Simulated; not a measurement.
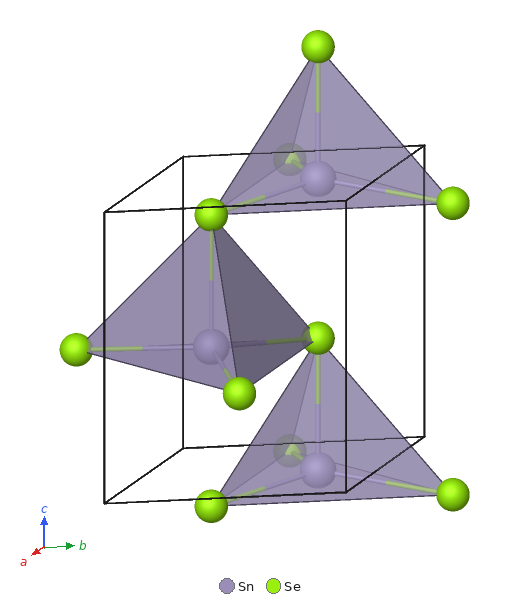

We look at a polyhedral model of the crystal slightly off an axis. The outline marks the conventional unit cell. A few atoms beyond the faces are included.

SnSe, space group P6_3mc (No. 186), a = 5.075 Å, b = 5.075 Å, c = 6.174 Å, α = 90.00°, β = 90.00°, γ = 120.00°. Source of the structure: a structure type filled with these elements by a generator (whether the compound takes this form wasn't checked). Earlier steps of the study, as a rule a relaxation of our own, may have changed the cell and positions, so they can lie some per cent off the listed ones. A calculation with the program used it as input.

This one geometry was computed with an electronic-structure code (DFT, plane waves, PAW) at four levels of theory: PBE, r2SCAN, PBE with spin-orbit coupling and LDA. It was relaxed beforehand with r2SCAN.

> Which level gives the highest pressure at this volume, and what does that say about its equilibrium volume?

Highest: PBE (0.9 GPa) and PBE with spin-orbit coupling (0.8 GPa), which points to the largest equilibrium volume. Lowest, with the smallest volume: LDA (-2.3 GPa). Levels within 0.5 GPa of each other can't be told apart.

> How does the band gap change with the level of theory?

PBE with spin-orbit coupling: a gap of 0.71 eV, direct; LDA: a gap of 0.84 eV, indirect, though the smallest direct gap is only 6 meV larger; PBE: a gap of 0.88 eV, indirect, though the smallest direct gap is only 1 meV larger; r2SCAN: a gap of 1.00 eV, indirect.

> Collect the results in a table.

| level | cutoff (eV) | k-mesh of the run's cell | gap (eV) | pressure (GPa) |
| --- | --- | --- | --- | --- |
| PBE | 420 | 6×6×4 | 0.88 | 0.9 |
| r2SCAN | 500 | 6×6×4 | 1.00 | 0.0 |
| PBE with spin-orbit coupling | 420 | 6×6×4 | 0.71 | 0.8 |
| LDA | 420 | 6×6×4 | 0.84 | -2.3 |

Gaps are taken on the k-mesh, the band path or extra points of each run.

Run times: 4 timed runs behind this (inputs of 4 atoms) took 7.4 to 51 s of wall time each, on 2 threads of Arm Neoverse V1. For example: LDA single point, 7.4 s; r2SCAN single point, 15 s; PBE band structure, 16 s. Launch command: `dft run input.yaml --threads 2 --pin off --max-ram 2211MiB --backend cpu --events-out ev --progress --plain --runs-dir out`. Each time covers all that its run computed. The hosts were shared with other jobs. The program was a development build.
